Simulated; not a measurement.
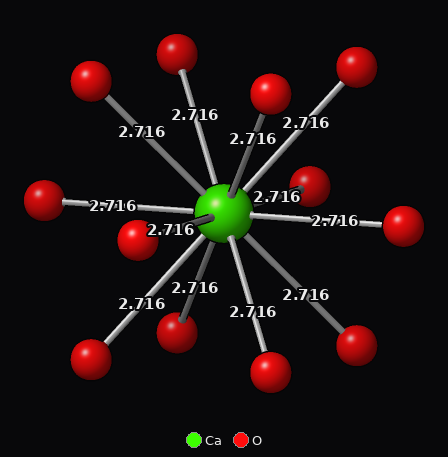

The surroundings of site Ca1 (at 0.000, 0.000, 0.000) in CaTiO3 in space group Pm-3m, with bond lengths in Å.

Origin of the cell: the end point of a relaxation with DFT, PBEsol, plane waves, PAW; the starting structure was generated, so it need not be a known form of this composition.

```
Ca Ti O
1.0
     3.84103    0.00000    0.00000
     0.00000    3.84103    0.00000
     0.00000    0.00000    3.84103
Ca Ti O
1 1 3
Direct
  0.00000 0.00000 0.00000
  0.50000 0.50000 0.50000
  0.50000 0.50000 0.00000
  0.50000 0.00000 0.50000
  0.00000 0.50000 0.50000
```

Bond valence s = exp((R0 − d)/b), R0 fitted to published crystal structures with b = 0.37 Å; R0 in Å: Ca2+–O 1.950.

Question: Calculate the bond-valence sum of Ca1 from the bonds drawn.

Answer: 12 × 0.126 = 1.51 v.u., against a formal valence of 2: underbonded (bonds long for this ion) by 0.49.

Further R0 (Å): Ti4+–O 1.801.

Question: And over the whole structure?

Answer:
| site | x, y, z | formal valence | bond-valence sum | difference |
| --- | --- | --- | --- | --- |
| Ca1 | 0.000, 0.000, 0.000 | +2 | 1.53 | -0.47 |
| Ti1 | 0.500, 0.500, 0.500 | +4 | 4.37 | 0.37 |
| O1 | 0.500, 0.500, 0.000 | −2 | 1.97 | -0.03 |

These sums include all anions within 5 Å. The global instability index (root mean square of the differences over all atoms) is 0.27 v.u.: above 0.2, which by the usual rule of thumb marks a strained structure.

Timing: the PBEsol relaxation behind this (5 atoms in its input) took 4.4 s of wall time on 2 threads of AMD EPYC 7R13 (Zen 3), with a peak memory of 0.57 GiB. Launch command: `dft run input.yaml --threads 2 --pin off --max-ram 20275MiB --backend cpu --events-out ev --progress --plain --runs-dir out`. The host was shared, and the program was a development build.
